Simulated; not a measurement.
## Single-point calculation, with input and output: C$_{32}$Si$_{96}$ (part 2 of 2)

C$_{32}$Si$_{96}$ (P1, 128 atoms in the cell); DFT, r2SCAN, PAW, plane waves; cutoff 500 eV, 1×1×1 k-mesh, Fermi–Dirac smearing of 0.01 eV. The structure was built on a prototype by a generator.

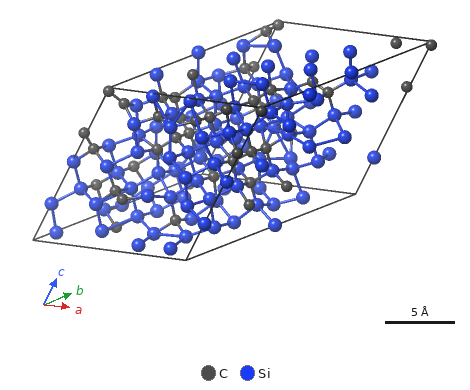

**Figure 1.** The structure (ball-and-stick view of the cell of the calculation, seen at an oblique angle).

Output, continued:
```
--- Forces (eV/Å), atoms counted from 1 ---
  atom   1  C      0.30405899    -0.18640915    -0.29597246
  atom   2  C     -0.01720634     0.15712515     0.14590378
  atom   3  C     -0.12408010    -0.17797139     0.26593022
  atom   4  C     -0.05453929    -0.41771536    -0.12967456
  atom   5  C     -0.08942558     0.27641267    -0.08538187
  atom   6  C     -0.03926365     0.58476159     0.07817807
  atom   7  C      0.11235216     0.07678289    -0.03073319
  atom   8  C     -0.04818368    -0.31555232    -0.61467947
  atom   9  C     -0.19858421    -0.11465186    -0.15529702
  atom  10  C     -0.05682911     0.14688382     0.14028490
  atom  11  C     -0.08620054    -0.21352092    -0.06804194
  atom  12  C      0.53900557     0.12599837     0.26550168
  atom  13  C     -0.13097072    -0.40300011    -0.12927973
  atom  14  C      0.28606652     0.44436620     0.73749518
  atom  15  C     -0.06998744     0.32700946    -0.03630298
  atom  16  C     -0.46802234     0.29629537    -0.19752833
  atom  17  C     -0.10352917     0.47297293    -0.29536126
  atom  18  C      0.14246541    -0.12075098     0.01846208
  atom  19  C      0.24704218     0.27198464     0.13023213
  atom  20  C      0.00817318    -0.01227544     0.11804278
  atom  21  C      0.17675419    -0.23237596    -0.23637248
  atom  22  C     -0.15386948    -0.02998647    -0.07371925
  atom  23  C     -0.30142825    -0.33086224    -0.06503565
  atom  24  C     -0.05764084    -0.26930829    -0.19583186
  atom  25  C     -0.15925759     0.27942560     0.13713071
  atom  26  C      0.01135222     0.11722173     0.11264034
  atom  27  C      0.06902439     0.37516034     0.29078998
  atom  28  C      0.27746151    -0.13860616     0.34311725
  atom  29  C      0.55543272    -0.11831059     0.37651709
  atom  30  C     -0.06544395     0.16082468    -0.09068882
  atom  31  C      0.03359767     0.49753417     0.04517925
  atom  32  C     -0.21232782    -0.07788048    -0.32759909
  atom  33  Si     0.08149331     0.03902756    -0.34324197
  atom  34  Si    -0.11335147     0.44315368    -0.17858272
  atom  35  Si    -0.08907251    -0.28133173    -0.28861257
  atom  36  Si     0.28185660     0.03362707    -0.02117205
  atom  37  Si    -0.23583762     0.36713758     0.01422607
  atom  38  Si     0.20051124    -0.50687183     0.24475774
  atom  39  Si    -0.02922596    -0.08713201    -0.01456880
  atom  40  Si    -0.40289722    -0.09474530    -0.09219576
  atom  41  Si     0.09225317    -0.05834601    -0.06531650
  atom  42  Si    -0.05165174     0.23185573     0.11423050
  atom  43  Si    -0.11588100    -0.18184514    -0.07916077
  atom  44  Si    -0.13361147    -0.14947995     0.34384276
  atom  45  Si     0.05635618     0.21088731     0.18810517
  atom  46  Si     0.07866327    -0.09417562     0.39841153
  atom  47  Si    -0.09121396    -0.28708302     0.47727492
  atom  48  Si     0.16294135    -0.27941977    -0.23305120
  atom  49  Si    -0.22748367    -0.62041682    -0.04216643
  atom  50  Si    -0.08889321    -0.18033139    -0.19826376
  atom  51  Si     0.07089806    -0.27241767     0.01683073
  atom  52  Si     0.06814330     0.48706585     0.10764594
  atom  53  Si    -0.12656286     0.02392561    -0.16960605
  atom  54  Si     0.23856144     0.47457582     0.02731493
  atom  55  Si     0.07429677    -0.31257098     0.13002844
  atom  56  Si     0.13044435     0.14238955     0.10381381
  atom  57  Si    -0.08819444     0.00822355    -0.22345181
  atom  58  Si    -0.07123625    -0.06417719     0.01360646
  atom  59  Si     0.20271099    -0.18157121    -0.10924584
  atom  60  Si     0.25560891     0.29850172     0.13423190
  atom  61  Si    -0.02751019    -0.25030762    -0.12365183
  atom  62  Si     0.07246767     0.26670299     0.31561194
  atom  63  Si    -0.08703401     0.15732379     0.07206712
  atom  64  Si    -0.18517716    -0.22218649    -0.14527674
  atom  65  Si    -0.09004186    -0.14592811     0.22692944
  atom  66  Si    -0.19335706    -0.46679391    -0.06003868
  atom  67  Si     0.05554346     0.32059598    -0.16551680
  atom  68  Si    -0.26722570     0.18361911    -0.06600547
  atom  69  Si     0.05656734    -0.09128778     0.01016194
  atom  70  Si    -0.07607836    -0.03720496    -0.19765667
  atom  71  Si     0.26745342    -0.09931214     0.07408120
  atom  72  Si    -0.08493735     0.06599006    -0.00408988
  atom  73  Si     0.29104164     0.18278590     0.35513284
  atom  74  Si     0.15922109     0.03998249    -0.17765538
  atom  75  Si     0.28028885    -0.19980904    -0.13094625
  atom  76  Si    -0.08923172     0.49181852     0.32695365
  atom  77  Si    -0.15912062    -0.26682417     0.05018638
  atom  78  Si    -0.01424100     0.18570804    -0.40058661
  atom  79  Si    -0.25716345    -0.15582863    -0.11751653
  atom  80  Si     0.01597283     0.03159027    -0.07951694
  atom  81  Si     0.25685328    -0.07784206     0.23307765
  atom  82  Si    -0.03883401     0.00903428     0.10740332
  atom  83  Si     0.05773581     0.02695424     0.19592808
  atom  84  Si     0.03015488     0.12949140    -0.01189428
  atom  85  Si     0.14827438    -0.27045101    -0.15563312
  atom  86  Si    -0.07169947    -0.18797024    -0.11689879
  atom  87  Si    -0.14384613    -0.18743111     0.02898378
  atom  88  Si     0.04959355    -0.03843759     0.00700776
  atom  89  Si     0.06195106    -0.09171566     0.16021197
  atom  90  Si    -0.29302077    -0.20509110    -0.22997703
  atom  91  Si     0.24659190    -0.30453352    -0.02021804
  atom  92  Si    -0.10744444     0.05489954     0.17024703
  atom  93  Si    -0.03901718    -0.56673328     0.06157583
  atom  94  Si    -0.00244774     0.41686299     0.19067412
  atom  95  Si    -0.01048849     0.03583485    -0.00731296
  atom  96  Si     0.07964925    -0.38009095     0.14873376
  atom  97  Si    -0.12677299     0.00995900     0.45818761
  atom  98  Si     0.06090635    -0.07587966    -0.07273984
  atom  99  Si    -0.13279654     0.00369018    -0.06312998
  atom 100  Si    -0.08485877     0.02237577     0.00819191
  atom 101  Si     0.06127772     0.66429597     0.11799460
  atom 102  Si    -0.14246118    -0.18378481    -0.06568778
  atom 103  Si    -0.27813703     0.38155194    -0.06659282
  atom 104  Si     0.10584831    -0.24637538    -0.53008917
  atom 105  Si     0.14490323     0.09175247    -0.20853210
  atom 106  Si    -0.12310268     0.07039415     0.07245747
  atom 107  Si    -0.01035881     0.10798302     0.08881168
  atom 108  Si     0.24177111    -0.01077039     0.15815918
  atom 109  Si    -0.47806287     0.36146588    -0.20350753
  atom 110  Si    -0.05225903    -0.33236144    -0.13665832
  atom 111  Si     0.28083373     0.29581896    -0.14266909
  atom 112  Si    -0.18410728     0.01978389    -0.33651023
  atom 113  Si     0.11010003    -0.54754946    -0.16411864
  atom 114  Si    -0.02470823    -0.45784567     0.12645394
  atom 115  Si     0.04332620     0.25664578     0.22195291
  atom 116  Si    -0.30432462     0.04814791    -0.07176343
  atom 117  Si    -0.10334469    -0.04721230     0.06133369
  atom 118  Si     0.14032462     0.09356378    -0.13895951
  atom 119  Si     0.14877381     0.07495794    -0.27235669
  atom 120  Si     0.07735953    -0.18267125    -0.38109079
  atom 121  Si    -0.16386122     0.02018521    -0.03025305
  atom 122  Si     0.28825543    -0.15270740     0.01629271
  atom 123  Si    -0.19395327     0.13442697     0.00536853
  atom 124  Si     0.00699775     0.27078216     0.39205957
  atom 125  Si     0.33351159     0.13088064     0.04044198
  atom 126  Si    -0.06929298     0.08933927     0.11586360
  atom 127  Si    -0.04523357     0.26330893    -0.10881984
  atom 128  Si     0.12632978    -0.08761422     0.15172859
  max |Σ_I F_I| component: 5.07e-5 eV/Å
--- Band table (eV) ---
  k-point 0: bands = ["-8.6688", "-8.4900", "-8.2642", "-8.0096", "-7.7018", "-7.6156", "-7.5072", "-7.2616", "-7.1786", "-6.6539", ... 174 levels left out ..., "4.8834", "4.9146", "4.9845", "5.0207", "5.0432", "5.0470", "5.1274", "5.1746", "5.2364", "5.2892", "5.3342", "5.3815", "5.3946", "5.4693", "5.4955", "5.5630", "5.6021", "5.6601", "5.6691", "5.7329", "5.7768", "5.8283", "5.8790", "5.9243", "6.0017", "6.0287", "6.0780", "6.1155", "6.1239",
      "6.1683", "6.1985", "6.2743", "6.3235", "6.3974", "6.4453", "6.4948", "6.5159", "6.5818", "6.6166", "6.6748", "6.6885", "6.7626", "6.7783", "6.8897", "6.8975", "6.9091", "6.9808", "7.0325", "7.0999", "7.1618", "7.2237", "7.2409", "7.2846", "7.3120", "7.3552", "7.4351", "7.4875", "7.5390", "7.5566", "7.6086", "7.6147", "7.7481", "7.7829", "7.8546", "7.9068", "7.9724", "8.0437", "8.0883", "8.1174",
      "8.2288", "8.2856", "8.5049", "8.5686", "8.6750", "8.7717", "8.8223", "8.8942", "8.9215", "9.0675", "9.1158", "9.2382", "9.2651", "9.2788", "9.3106", "9.3674", "9.4353", "9.5048", "9.5634", "9.6196", "9.6855", "9.7085", "9.7880", "9.8244", "9.8831", "9.9259", "9.9414", "9.9624", "10.0503", "10.0623", "10.1148", "10.1815", "10.2181", "10.2537", "10.3271", "10.4047", "10.4410", "10.4904", "10.4948", "10.5393",
      "10.5888", "10.6718", "10.7564", "10.7910", "10.8072", "10.8430", "10.8802", "10.9298", "10.9440", "10.9940", "11.0410", "11.1033", "11.1498", "11.1926", "11.2373", "11.2766", "11.3017", "11.3625", "11.4039", "11.4727", "11.5157", "11.5588", "11.5763", "11.6469", "11.6553", "11.7110", "11.7616", "11.8018", "11.8089", "11.8375", "11.9016", "11.9547", "11.9706", "11.9845", "12.0180", "12.0315", "12.0704", "12.0923", "12.1351", "12.1729",
      "12.2244", "12.2586", "12.2745", "12.3027", "12.3332", "12.3500", "12.4468", "12.4865", "12.5302", "12.5507", "12.5937", "12.6160", "12.6470", "12.6654", "12.7111", "12.7639", "12.7811", "12.8369", "12.8729", "12.9039", "12.9621", "12.9980", "13.0170", "13.0414", "13.0613", "13.0930", "13.1529", "13.1849", "13.2148", "13.2455", "13.2773", "13.3540", "13.3591", "13.3848", "13.4110", "13.4416", "13.4769", "13.5276", "13.5787", "13.5900",
      "13.6438", "13.6757", "13.7060", "13.7577", "13.7983", "13.8392", "13.8734", "13.8836", "13.9195", "13.9431", "13.9836"]
--- Löwdin populations: 128 sites ---
  site symbol       q [e]
     0      C      4.3198
     1      C      4.6031
     2      C      4.5900
     3      C      4.3460
     4      C      4.8928
     5      C      4.6337
     6      C      4.8704
     7      C      4.2512
     8      C      4.6182
     9      C      4.8418
    10      C      4.6025
    11      C      4.3121
    12      C      4.5850
    13      C      4.6016
    14      C      4.3625
    15      C      4.6307
    16      C      4.3494
    17      C      4.9370
    18      C      4.6371
    19      C      4.9275
    20      C      4.6288
    21      C      4.8953
    22      C      4.6149
    23      C      4.9339
    24      C      4.9322
    25      C      4.9140
    26      C      4.3475
    27      C      4.6046
    28      C      4.6016
    29      C      4.6342
    30      C      4.5526
    31      C      4.6015
    32     Si      3.7140
    33     Si      4.0156
    34     Si      3.6979
    35     Si      3.7704
    36     Si      3.4134
    37     Si      4.0794
    38     Si      4.0237
    39     Si      3.8020
    40     Si      3.9830
    41     Si      3.2012
    42     Si      4.0694
    43     Si      4.0325
    44     Si      3.7888
    45     Si      3.4506
    46     Si      3.6005
    47     Si      3.7352
    48     Si      3.7256
    49     Si      3.7052
    50     Si      3.7373
    51     Si      3.9498
    52     Si      3.1649
    53     Si      3.9806
    54     Si      3.4681
    55     Si      3.5334
    56     Si      4.0750
    57     Si      4.0439
    58     Si      4.0779
    59     Si      3.6700
    60     Si      3.9900
    61     Si      3.6872
    62     Si      3.7147
    63     Si      3.9751
    64     Si      3.5044
    65     Si      3.6291
    66     Si      3.9316
    67     Si      3.6946
    68     Si      3.7241
    69     Si      3.6767
    70     Si      3.9653
    71     Si      3.6535
    72     Si      3.9452
    73     Si      3.4011
    74     Si      3.6920
    75     Si      3.7876
    76     Si      3.6390
    77     Si      3.7147
    78     Si      3.7242
    79     Si      3.7231
    80     Si      3.9611
    81     Si      3.5897
    82     Si      3.5717
    83     Si      3.9760
    84     Si      3.6721
    85     Si      3.4279
    86     Si      3.7522
    87     Si      3.7665
    88     Si      3.7455
    89     Si      4.0338
    90     Si      3.4318
    91     Si      3.6909
    92     Si      3.4238
    93     Si      3.9753
    94     Si      3.7335
    95     Si      3.5015
    96     Si      3.9480
    97     Si      3.4913
    98     Si      3.1717
    99     Si      3.4324
   100     Si      4.0666
   101     Si      3.7355
   102     Si      4.0255
   103     Si      3.5304
   104     Si      3.7455
   105     Si      3.9437
   106     Si      3.1632
   107     Si      3.7101
   108     Si      3.9674
   109     Si      3.9901
   110     Si      3.7380
   111     Si      3.4648
   112     Si      4.0144
   113     Si      3.7051
   114     Si      3.4096
   115     Si      3.6997
   116     Si      3.3768
   117     Si      3.4426
   118     Si      4.0051
   119     Si      3.7796
   120     Si      3.6981
   121     Si      3.6827
   122     Si      3.7431
   123     Si      3.9514
   124     Si      3.7793
   125     Si      3.6949
   126     Si      3.4830
   127     Si      3.6792
  spilling = 0.011761 (of n_electrons = 512.000000)
```

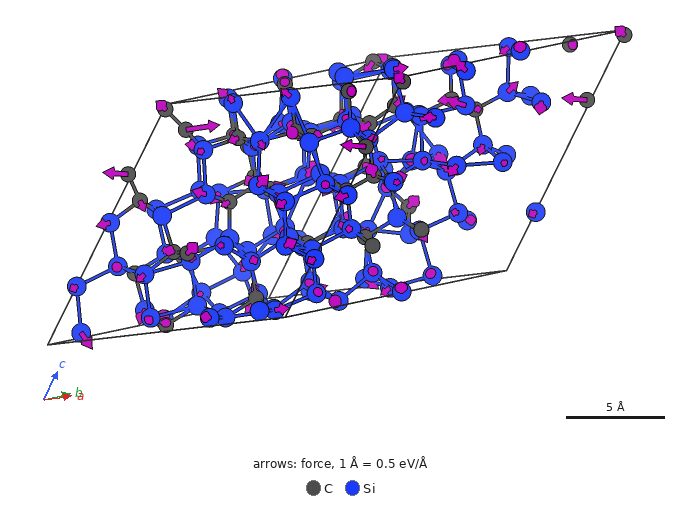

**Figure 2.** Forces on the atoms as pink arrows (ball-and-stick view of the cell of the calculation, seen at an oblique angle); the smallest are left out. The largest act on C14 (0.91 eV/Å); C8 (0.69 eV/Å); C29 (0.68 eV/Å); Si101 (0.68 eV/Å), among others. Atoms are counted from 1 in the order of the input and aren't labelled in the picture. 

Summary:

| quantity | value |
| --- | --- |
| outcome | converged |
| space group (tolerance 0.01 Å) | P1 (1) |
| electrons treated | 512 |
| free energy | −69348.6407 eV |
| Fermi energy | 8.537 eV |
| largest force (length of the vector) | 0.907 eV/Å |
| wall time | 11 s (CPU time 41 s) |
| peak memory | 5.5 GiB |

The k-point mesh may be coarse for a cell of this size, so the results may not be converged.
